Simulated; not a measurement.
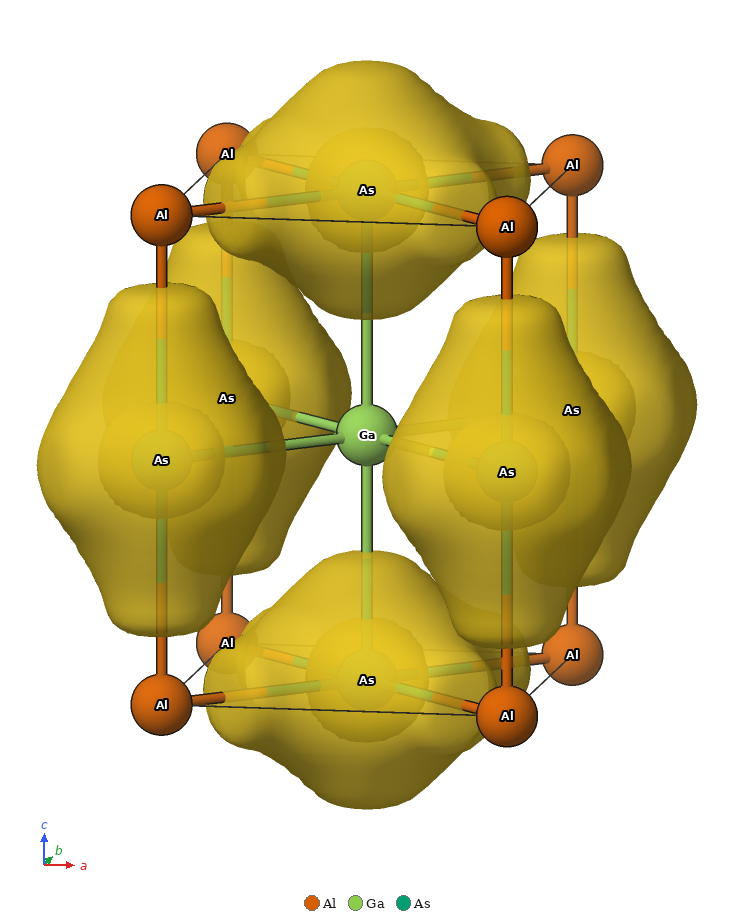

AlGaAs2. Isosurface of the ELF at 0.55 (yellow), seen slightly off an axis. Only the valence region is drawn (cores and ρ < 0.01 e/Å³ removed). Sticks mark near contacts.

Space group P4/mmm; a cell that goes back to a database of computed crystals (as listed there, or changed since), not necessarily the ambient phase; started from the CaCeN2-123 prototype, which need not be the ambient phase.

All numbers below come from an electronic-structure code, DFT, r2SCAN+rVV10, plane waves, PAW.

### What do the ELF domains correspond to?

At this value the surface marks out two regions on As in which the atom's valence shell and bonds are merged, counted in one cell of 4 atoms. Any copies at cell faces, edges or corners count once. Along the contacts the grid gives the following. Al–As (2.64 Å): the ELF peaks at about 0.80 between the atoms. Ga–As (2.64 Å): the ELF is about 0.60 at the midpoint.

The r2SCAN+rVV10 relaxation behind this (4 atoms in its input) took 18 s of wall time on 2 threads of AMD EPYC 7R13 (Zen 3), with a peak memory of 0.84 GiB. The host was shared, so the time is rough. The program was a development build.
